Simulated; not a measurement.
Geometry relaxation of AlAs

AlAs (F-43m, 2 atoms in the cell), computed with DFT PBEsol, scalar-relativistic, plane waves, PAW, no spin polarisation.

The structure was built on a prototype by a generator; it need not be a known phase. Figures and captions count atoms from 1; the log counts them from 0 in places.

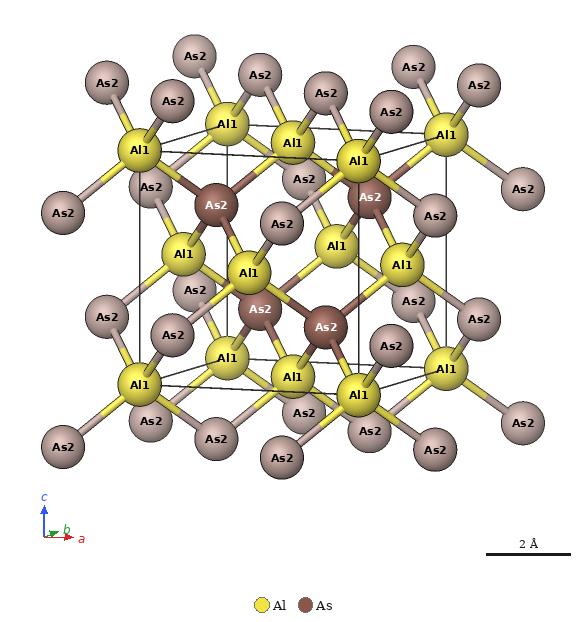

Figure 1. The starting structure (ball-and-stick view of the cell 4 times as large as that of the calculation, set on its symmetry axes, seen slightly off an axis; neighbours outside the cell are drawn fainter; atoms are numbered from 1 in the order of the input). Near neighbours in the crystal (not all of them lie inside the picture): Al has 4 As at 2.45 Å; As has 4 Al at 2.45 Å.

Input file
```yaml
crystal:
  lattice:
    - [0.0, 2.8304, 2.8304]
    - [2.8304, 0.0, 2.8304]
    - [2.8304, 2.8304, 0.0]
  atoms:
    - { symbol: Al, position: [0.0, 0.0, 0.0] }
    - { symbol: As, position: [0.25, 0.25, 0.25] }
basis:
  ecutwfc: 420
kpoints:
  mp_grid: { grid: [8, 8, 8] }
hamiltonian:
  xc: pbesol
scf:
  occupations: { method: gaussian, width: 0.02 }
output:
  forces: true
  stress: true
  eigenvalues: true
  write_density: true
  write_potential: true
  elf: true
  volumetric_format: npy
relax:
  adjacent_minimum: "off"
  f_tol: 0.005
  max_steps: 80
  cell: { stress_tol: 0.05 }
```

Hardware: 2 threads of Intel Xeon @ 2.50GHz (Skylake/Cascade Lake), 189 GiB of memory available, shared host.

Launched with:
```bash
dft run input.yaml --threads 2 --pin off --max-ram 5120MiB --backend cpu --events-out ev --progress --plain --runs-dir out
```

Log
```
Engine: dft, x86_64-unknown-linux-gnu
Pseudopotentials: kind: paw
Pseudopotential: Al, paw, valence charge 3, recommended cutoff 420 eV (normal), Al.paw
Pseudopotential: As, paw, valence charge 15, recommended cutoff 420 eV (normal), As.paw
Functional definition: PBEsol
  exchange = pbesol_x
  correlation = pbesol_c
Crystal: 2 atoms, lattice volume = 45.350 Å³
Basis set: ecut = 420 eV, 893 PW (Γ), exchange–correlation on 54×54×54 points (8 copies of the dense FFT grid, shifted against one another)
Bands: 13, of which v1, the nominal top of the filled ones, is band 9 counted from 1 (8 counted from 0)
Symmetry: 24 space group operations
Space group: F-43m (ITA 216), of the structure as read, at distance tolerance 3.6e-5 Å
k-points: 29 of 512 (time reversal used)
Non-local potential: Al, projectors of the file, l = 0: 2, l = 1: 2, l = 2: 1
Non-local potential: As, projectors of the file, l = 0: 2, l = 1: 2, l = 2: 3, l = 3: 1
PAW form: soft (Blöchl's): semilocal exchange-correlation on the pseudo side does not see the compensation charge
PAW frozen core: Al, regenerated for the run's functional, and the local potential with it (the file was generated under x = pbe(κ = 0.804, μ = 0.2195149727645171), c = pbe(β = 0.06672455060314922))
PAW frozen core: As, regenerated for the run's functional, and the local potential with it (the file was generated under x = pbe(κ = 0.804, μ = 0.2195149727645171), c = pbe(β = 0.06672455060314922))
PAW one-centre angular grid: Al, 110 points (default); XC on 64 Gauss nodes
PAW one-centre angular grid: As, 590 points (default); XC on 64 Gauss nodes
Initial density: superposition of atomic densities (neutral atoms: chi_scale 0, normalization atom), corrected by the library's trained network
Initial wavefunctions: pseudopotential atomic-orbital guess
Functional: x = pbesol(κ = 0.804, μ = 0.12345679012345678), c = pbesol(β = 0.046)
SCF iter   1: F=—  HF=-5338.443241 eV  |F-HF|=—  |Δ(HF+E_count)|=         —  Δρ=2.73e-3  dr2=5.88e-3  ethr=1.77e-3  ⟨swp⟩=6.0  Hψ=2352  notcnv=0
preconditioner: auto → none  [insulator: Δε(μ)=1.292 eV  Ē_g=9.858 eV  σ=0.020 eV  W_gap=1.00  n_scr=14 (ndim 8)  ℏωp=15.6 eV  f_vac=0.006  D(μ)=0.00/eV (n_scr^D=0)  ε∞_Penn≈3.5]
SCF iter   2: F=—  HF=-5338.441566 eV  |F-HF|=—  |Δ(HF+E_count)|=   1.68e-3  Δρ=1.08e-3  dr2=5.40e-4  ethr=3.27e-5  ⟨swp⟩=2.5  Hψ=829  notcnv=0
SCF iter   3: F=—  HF=-5338.441569 eV  |F-HF|=—  |Δ(HF+E_count)|=   3.52e-6  Δρ=3.44e-4  dr2=4.98e-5  ethr=3.00e-6  ⟨swp⟩=2.0  Hψ=493  notcnv=0
SCF iter   4: F=—  HF=-5338.441550 eV  |F-HF|=—  |Δ(HF+E_count)|=   1.90e-5  Δρ=7.95e-5  dr2=1.58e-6  ethr=2.77e-7  ⟨swp⟩=2.6  Hψ=575  notcnv=0
SCF iter   5: F=—  HF=-5338.441551 eV  |F-HF|=—  |Δ(HF+E_count)|=   7.56e-7  Δρ=9.48e-6  dr2=2.39e-8  ethr=8.78e-9  ⟨swp⟩=2.0  Hψ=621  notcnv=0
SCF iter   6: F=-5338.441551 eV  HF=-5338.441551 eV  |F-HF|=5.34e-9  |Δ(HF+E_count)|=   7.45e-8  Δρ=3.22e-6  dr2=3.07e-9  ethr=1.33e-10  ⟨swp⟩=7.0  Hψ=2051  notcnv=0
SCF 1 converged in 6 iterations: F = -5338.441551 eV  dr2 = 3.07e-9
  greatest PAW one-centre occupation: 0.999 electrons in one spin orbital (limit 2), on the As atom at site 1 (counted from 0), in its partial waves of l = 2
relax step   1: F+E_penalty+E_count = -5338.44155080 eV  Δ(F+E_penalty+E_count) = +0.000e0 eV  max|allowed force component| = 9.772e-17 eV/Å  Δτ_max = 0.0000 Å  P = +0.539 GPa  Ω = 45.350 Å³  (6 SCF iters, dr2 threshold 1.00e-7 eV, accepted)
Crystal: 2 atoms, lattice volume = 45.641 Å³
Initial density: handed on by an earlier stage of this run
Initial wavefunctions: those handed on with the density
iter 1 solved again at ethr=3.26e-7 eV; its pass at ethr=3.10e-3 eV (dr2=5.87e-5 eV) is discarded
SCF iter   1: F=—  HF=-5338.442094 eV  |F-HF|=—  |Δ(HF+E_count)|=         —  Δρ=2.78e-4  dr2=5.56e-5  ethr=3.26e-7  ⟨swp⟩=2.1  Hψ=2494  notcnv=0
preconditioner: auto → none  [insulator: Δε(μ)=1.338 eV  Ē_g=9.840 eV  σ=0.020 eV  W_gap=1.00  n_scr=14 (ndim 8)  ℏωp=15.5 eV  f_vac=0.002  D(μ)=0.00/eV (n_scr^D=0)  ε∞_Penn≈3.5]
SCF iter   2: F=—  HF=-5338.442050 eV  |F-HF|=—  |Δ(HF+E_count)|=   4.39e-5  Δρ=1.15e-4  dr2=6.63e-6  ethr=3.09e-7  ⟨swp⟩=2.4  Hψ=473  notcnv=0
SCF iter   3: F=—  HF=-5338.442049 eV  |F-HF|=—  |Δ(HF+E_count)|=   1.24e-6  Δρ=2.84e-5  dr2=6.19e-7  ethr=3.68e-8  ⟨swp⟩=2.7  Hψ=636  notcnv=0
SCF iter   4: F=-5338.442049 eV  HF=-5338.442049 eV  |F-HF|=5.90e-9  |Δ(HF+E_count)|=   2.34e-7  Δρ=8.73e-6  dr2=2.16e-8  ethr=1.11e-9  ⟨swp⟩=9.0  Hψ=2683  notcnv=0
SCF 2 converged in 4 iterations: F = -5338.442049 eV  dr2 = 2.16e-8
relax step   2: F+E_penalty+E_count = -5338.44204896 eV  Δ(F+E_penalty+E_count) = -4.982e-4 eV  max|allowed force component| = 4.463e-17 eV/Å  Δτ_max = 0.0000 Å  P = +0.067 GPa  Ω = 45.641 Å³  energy of the carried Pulay correction = -4.949e-5 eV  (4 SCF iters, dr2 threshold 2.00e-7 eV, accepted)
Crystal: 2 atoms, lattice volume = 45.682 Å³
iter 1 solved again at ethr=6.67e-9 eV; its pass at ethr=3.10e-3 eV (dr2=1.20e-6 eV) is discarded
SCF iter   1: F=—  HF=-5338.442080 eV  |F-HF|=—  |Δ(HF+E_count)|=         —  Δρ=4.14e-5  dr2=1.15e-6  ethr=6.67e-9  ⟨swp⟩=2.1  Hψ=2492  notcnv=0
preconditioner: auto → none  [insulator: Δε(μ)=1.343 eV  Ē_g=9.836 eV  σ=0.020 eV  W_gap=1.00  n_scr=14 (ndim 8)  ℏωp=15.5 eV  f_vac=0.001  D(μ)=0.00/eV (n_scr^D=0)  ε∞_Penn≈3.5]
SCF iter   2: F=—  HF=-5338.442051 eV  |F-HF|=—  |Δ(HF+E_count)|=   2.92e-5  Δρ=1.90e-5  dr2=1.66e-7  ethr=6.42e-9  ⟨swp⟩=2.5  Hψ=485  notcnv=0
SCF iter   3: F=—  HF=-5338.442051 eV  |F-HF|=—  |Δ(HF+E_count)|=   7.28e-9  Δρ=4.49e-6  dr2=1.60e-8  ethr=9.24e-10  ⟨swp⟩=2.5  Hψ=634  notcnv=0
SCF iter   4: F=-5338.442051 eV  HF=-5338.442051 eV  |F-HF|=2.15e-10  |Δ(HF+E_count)|=   5.97e-9  Δρ=1.31e-6  dr2=4.74e-10  ethr=6.20e-11  ⟨swp⟩=6.9  Hψ=1710  notcnv=0
SCF 3 converged in 4 iterations: F = -5338.442051 eV  dr2 = 4.74e-10
relax step   3: F+E_penalty+E_count = -5338.44205073 eV  Δ(F+E_penalty+E_count) = -1.764e-6 eV  max|allowed force component| = 3.871e-17 eV/Å  Δτ_max = 0.0000 Å  P = +0.001 GPa  Ω = 45.682 Å³  energy of the carried Pulay correction = -5.651e-5 eV  (4 SCF iters, dr2 threshold 1.12e-8 eV, accepted)
Initial wavefunctions: pseudopotential atomic-orbital guess (no wavefunctions were taken with the density)
iter 1 solved again at ethr=1.41e-7 eV; its pass at ethr=3.10e-3 eV (dr2=2.54e-5 eV) is discarded
SCF iter   1: F=—  HF=-5338.442134 eV  |F-HF|=—  |Δ(HF+E_count)|=         —  Δρ=4.20e-6  dr2=2.01e-9  ethr=1.41e-7  ⟨swp⟩=2.7  Hψ=3248  notcnv=0
eigensolver tolerance schedule: the retry pair's looser diagonalisation over-reported the residual by 12673.18 of it (diagonalisation noise at 1.37 of the residual, at the tolerance the schedule requests for it); recorded, not acted on — ethr = c·dr2/N_el stays at c = 1.0e-1
SCF iter   2: F=—  HF=-5338.442105 eV  |F-HF|=—  |Δ(HF+E_count)|=   2.94e-5  Δρ=2.39e-6  dr2=8.09e-10  ethr=1.11e-11  ⟨swp⟩=2.8  Hψ=690  notcnv=0
SCF iter   3: F=—  HF=-5338.442105 eV  |F-HF|=—  |Δ(HF+E_count)|=   1.52e-9  Δρ=6.76e-7  dr2=6.19e-11  ethr=4.50e-12  ⟨swp⟩=2.2  Hψ=458  notcnv=0
SCF iter   4: F=-5338.442105 eV  HF=-5338.442105 eV  |F-HF|=1.82e-12  |Δ(HF+E_count)|=  1.64e-10  Δρ=9.52e-8  dr2=2.21e-12  ethr=1.00e-12  ⟨swp⟩=5.1  Hψ=1413  notcnv=0
SCF 4 converged in 4 iterations: F = -5338.442105 eV  dr2 = 2.21e-12
relax step   4: F+E_penalty+E_count = -5338.44210454 eV  Δ(F+E_penalty+E_count) = -5.382e-5 eV  max|allowed force component| = 4.189e-17 eV/Å  Δτ_max = 0.0000 Å  P = +0.003 GPa  Ω = 45.682 Å³  stress off target by 2.92e-3 GPa  SCF on the basis re-selected at this cell (its energy is not comparable with the rows above)  (4 SCF iters)
```

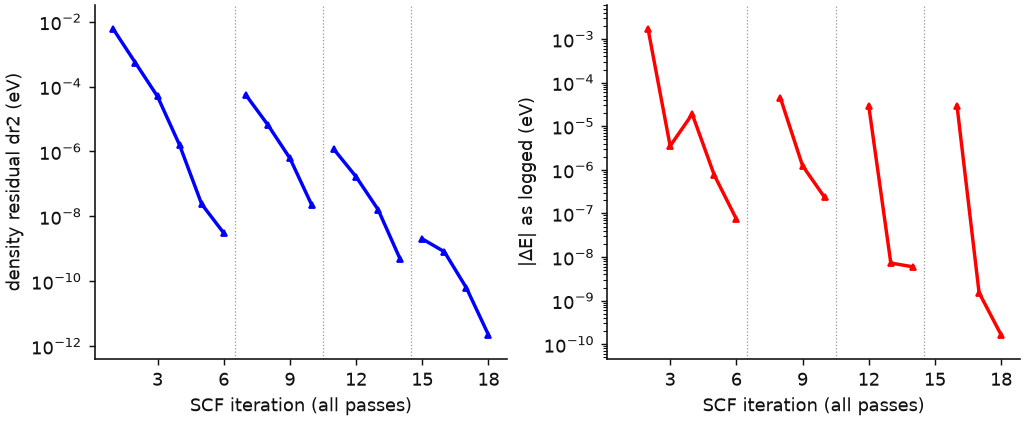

Figure 2. Convergence of the self-consistent field: density residual dr2 and size of the energy change against the SCF iteration. The dotted lines part the SCF passes of the relaxation: geometry steps, rejected trials and re-solves on a re-selected basis. The passes take 6, 4, 4 and 4 iterations.

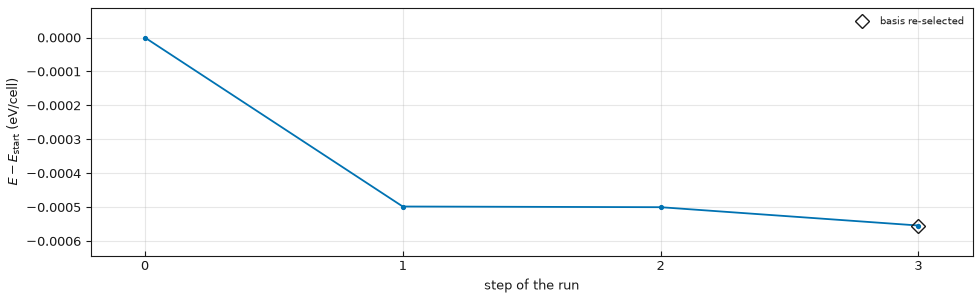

Figure 3. Progress of the relaxation, step by step (the first geometry is step 0 here and step 1 in the log). The energy falls by 0.5 meV per cell of the calculation in 2 geometry steps. All forces vanish by symmetry, so only the cell relaxes. The pressure goes from 0.54 to 0.00 GPa. The atoms keep their places relative to the cell (all moves are under 0.005 Å). A last SCF at the same geometry on a re-selected plane-wave basis shifts the energy by −0.1 meV per cell of the calculation.

```
basis re-selected at this cell: Δ(F+E_penalty+E_count) = -5.382e-5 eV, ΔP = +0.002 GPa vs the last step (what re-selecting the basis moved, of the pressure what is left beyond the Pulay correction that the steps carried, after the strain that the cell walked since its last selection, with what the two solves' SCF thresholds leave and, on support functions, any second-order correction that the steps lacked; it is no measure of the basis error at this ecutwfc). This SCF's stress stands 2.92e-3 GPa from its target on what of the cell is left free (relax.cell.stress_tol is 5.00e-2 GPa) and its largest allowed force component is 4.19e-17 eV/Å (relax.f_tol is 5.00e-3 eV/Å): within both
SCF converged after 4 iterations
Free energy (F): -5338.442105 eV
Harris-Foulkes:  -5338.442105 eV  (|F-HF|=1.82e-12)
Internal energy: -5338.442105 eV  (E = F + TS)
E sigma→0 (E₀):  -5338.442105 eV
Fermi energy:    6.864895 eV
--- Per-component energies (eV) ---
  E_band       = -269.802247
  E_kinetic    = 126.533375
  E_local      = -2121.635853  (includes V_loc(G=0)·N_el)
  E_nonlocal   = -657.652148
  E_hartree    = 1132.300208
  E_xc         = -117.929623
  E_vxc        = -108.268578  (∫ρ·V_xc dr)
  E_paw        = -2248.248302  (= ΣΔE_a)
  E_vpaw       = 226.620500  (= ΣTr[D̂ρ^β])
  E_aug_tail   = 0.000005  (compensation charges beyond the density's cutoff)
  E_ewald      = -1452.795333
  E_core_change = 0.985568  (= ΣΔE_core)
  E_smearing   = -0.000000  (= −TS)
  E_closure    = -0.000000  (closes the sum)
  Σ components = -5338.442105   (vs F -5338.442105, Δ=0.00e0)
--- Forces (eV/Å), atoms counted from 1 ---
  atom   1  Al     0.00000000    -0.00000000    -0.00000000
  atom   2  As    -0.00000000    -0.00000000     0.00000000
  max |Σ_I F_I| component: 7.81e-17 eV/Å
--- Stress (GPa, compression-positive) ---
        0.002918       0.000000       0.000000
       -0.000000       0.002918       0.000000
        0.000000       0.000000       0.002918
  P = ⅓ Tr σ = 0.0029 GPa (0.029 kbar)
--- Band table (eV; the first three rows and the last of 29) ---
  k-point 0: bands = ["-28.2109", "-28.2109", "-28.2109", "-28.2002", "-28.2002", "-5.6534", "6.1934", "6.1934", "6.1934", "8.0989", "10.4549", "10.4549", "10.4549"]
  k-point 1: bands = ["-28.2109", "-28.2108", "-28.2108", "-28.2002", "-28.2002", "-5.5019", "4.7507", "6.0337", "6.0337", "8.8784", "10.7347", "10.7347", "10.8267"]
  k-point 2: bands = ["-28.2108", "-28.2105", "-28.2105", "-28.2002", "-28.2002", "-5.0815", "2.8018", "5.7187", "5.7187", "8.7199", "11.0695", "11.0695", "12.5262"]
  k-point 28: bands = ["-28.2106", "-28.2102", "-28.2091", "-28.2004", "-28.1997", "-3.6774", "1.1341", "3.0149", "3.3692", "10.4265", "11.7788", "11.8181", "12.1690"]
--- Relaxed structure (3 steps of the walk, 3 accepted, 1 SCFs on fresh bases) ---
  F+E_penalty+E_count = -5338.44210454 eV   max|allowed force component| = 4.189e-17 eV/Å   (the final SCF, on the basis selected at the relaxed cell)
  cell:  # Å, volume = 45.6820 Å³
    - [6.369215041119489e-34, 2.8372981982480625, 2.8372981982480625]
    - [2.8372981982480625, 4.4074968084546856e-33, 2.8372981982480625]
    - [2.8372981982480625, 2.8372981982480625, 3.362945541711089e-33]
  atoms:
    - { symbol: Al, position: [-6.988731440954366e-34, 6.2232314453934415e-34, 6.705212924079949e-34] }
    - { symbol: As, position: [0.25, 0.25, 0.25] }
```

Trajectory as extended XYZ (Å, eV, eV/Å), 4 frames, from step=1 to step=4
```
2
Lattice="0.0000 2.8304 2.8304 2.8304 0.0000 2.8304 2.8304 2.8304 0.0000" Properties=species:S:1:pos:R:3:forces:R:3 step=1 energy=-5338.44155 pressure_GPa=0.54
Al    0.0000    0.0000    0.0000    0.0000   0.0000   0.0000
As    1.4152    1.4152    1.4152    0.0000   0.0000   0.0000
2
Lattice="0.0000 2.8364 2.8364 2.8364 0.0000 2.8364 2.8364 2.8364 0.0000" Properties=species:S:1:pos:R:3:forces:R:3 step=2 energy=-5338.44205 pressure_GPa=0.07
Al    0.0000    0.0000    0.0000    0.0000   0.0000   0.0000
As    1.4182    1.4182    1.4182    0.0000   0.0000   0.0000
2
Lattice="0.0000 2.8373 2.8373 2.8373 0.0000 2.8373 2.8373 2.8373 0.0000" Properties=species:S:1:pos:R:3:forces:R:3 step=3 energy=-5338.44205 pressure_GPa=0.00
Al    0.0000    0.0000    0.0000    0.0000   0.0000   0.0000
As    1.4186    1.4186    1.4186    0.0000   0.0000   0.0000
2
Lattice="0.0000 2.8373 2.8373 2.8373 0.0000 2.8373 2.8373 2.8373 0.0000" Properties=species:S:1:pos:R:3:forces:R:3 step=4 energy=-5338.44211 pressure_GPa=0.00
Al    0.0000    0.0000    0.0000    0.0000   0.0000   0.0000
As    1.4186    1.4186    1.4186    0.0000   0.0000   0.0000
```

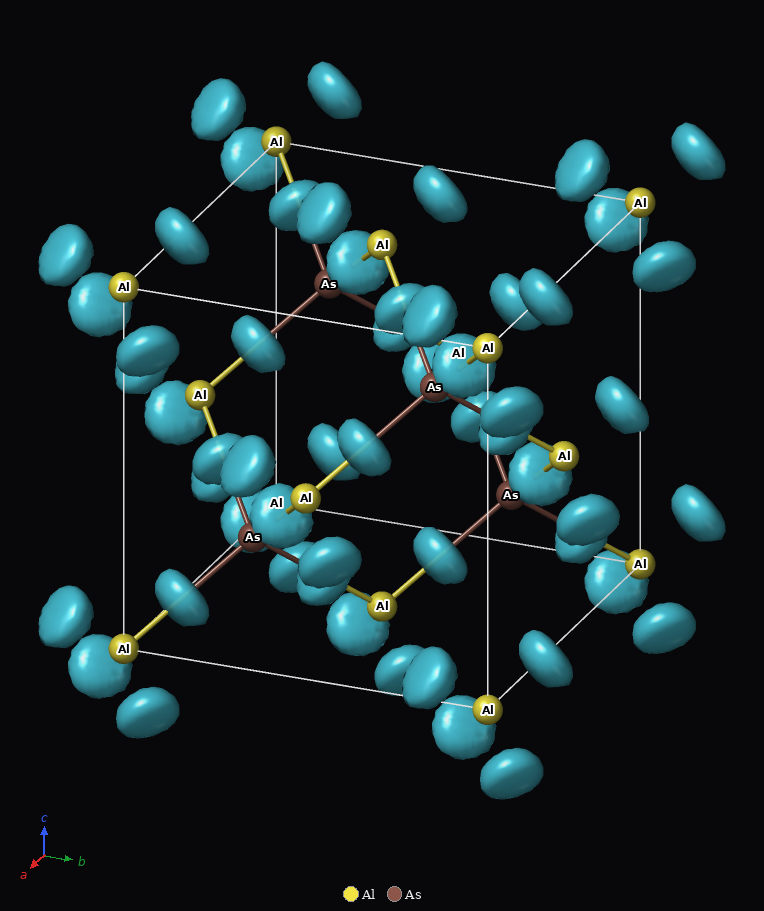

Figure 4. Isosurface of the ELF at 0.85 (cyan), seen at an oblique angle. Only the valence region is drawn (cores and ρ < 0.01 e/Å³ removed). Sticks mark near contacts. The outline is the cell set on symmetry axes. Values along some short contacts: Al–As (2.46 Å): the ELF peaks at about 0.90 between the atoms (a covalent bond). The fields are those of the smooth PAW valence density.

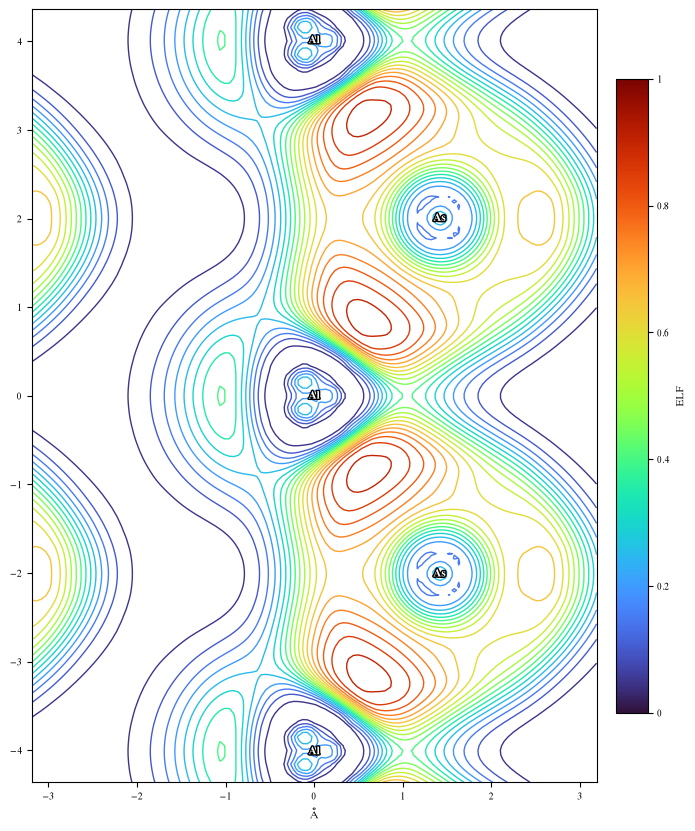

Figure 5. Electron localisation function on the (101) plane of the conventional cell. The section cuts through Al and As sites.

Results in brief

| quantity | value |
| --- | --- |
| outcome | converged |
| space group (tolerance 0.01 Å) | F-43m (216) |
| electrons treated | 18 |
| free energy | −5338.4421 eV |
| Fermi energy | 6.865 eV |
| gap on the k-point mesh | 1.34 eV |
| pressure | 0.00 GPa |
| final volume | 45.68 Å³ |
| largest force (length of the vector) at the end | under 0.001 eV/Å |
| final cell | a = 4.013 Å, b = 4.013 Å, c = 4.013 Å, α = 60.00°, β = 60.00°, γ = 60.00° |
| wall time | 8.6 s (CPU time 16 s) |
| peak memory | 0.36 GiB |
